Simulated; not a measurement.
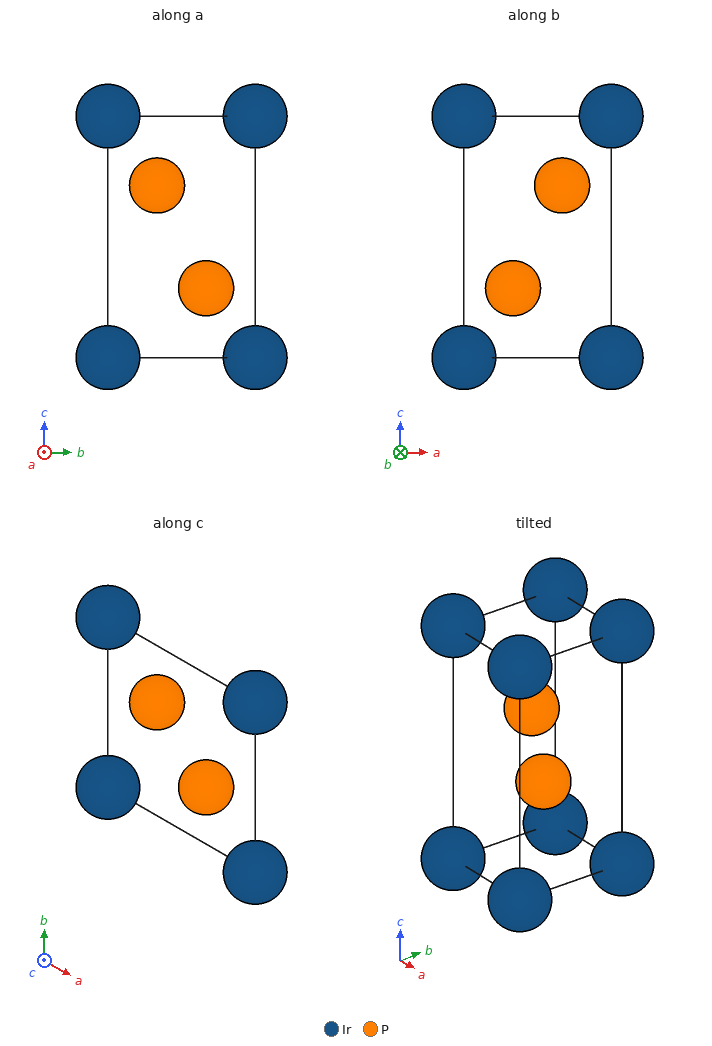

Spheres-only representation of a periodic structure, projected along the a axis, along the b axis, along the c axis and slightly off an axis. The wireframe shows the conventional unit cell.

Lattice parameters: a = 3.4308 Å, b = 3.4308 Å, c = 4.8712 Å, α = 90.000°, β = 90.000°, γ = 120.000°.

Put the structure into a CIF in P1 with every atom of the cell, with free fractional coordinates to two decimals.

Answer.
```cif
data_structure
_symmetry_space_group_name_H-M 'P 1'
_symmetry_Int_Tables_number 1
_cell_length_a 3.4308
_cell_length_b 3.4308
_cell_length_c 4.8712
_cell_angle_alpha 90.000
_cell_angle_beta 90.000
_cell_angle_gamma 120.000
_cell_volume 49.66
loop_
_atom_site_label
_atom_site_type_symbol
_atom_site_fract_x
_atom_site_fract_y
_atom_site_fract_z
_atom_site_occupancy
Ir1 Ir 0.00 0.00 0.00 1
P1 P 0.3333 0.6667 0.29 1
P2 P 0.6667 0.3333 0.71 1
```

Starting structure: a structure type filled with these elements by a generator (whether the compound takes this form wasn't checked). It was relaxed at fixed volume with DFT PBE, scalar-relativistic, plane waves, PAW.

At this level of theory the cell isn't at rest (stretched, at -6 GPa), so its distances can differ from those at equilibrium, the more so the softer the solid.

Time and hardware: the PBE fixed-volume relaxation behind this (3 atoms in its input) took 18 s (wall time) on 2 threads of Arm Neoverse V2, with a peak memory of 0.39 GiB. Command: `dft run input.yaml --threads 2 --pin off --max-ram 2662MiB --backend cpu --events-out ev --progress --plain --runs-dir out`. The host was shared, and the program was a development build.
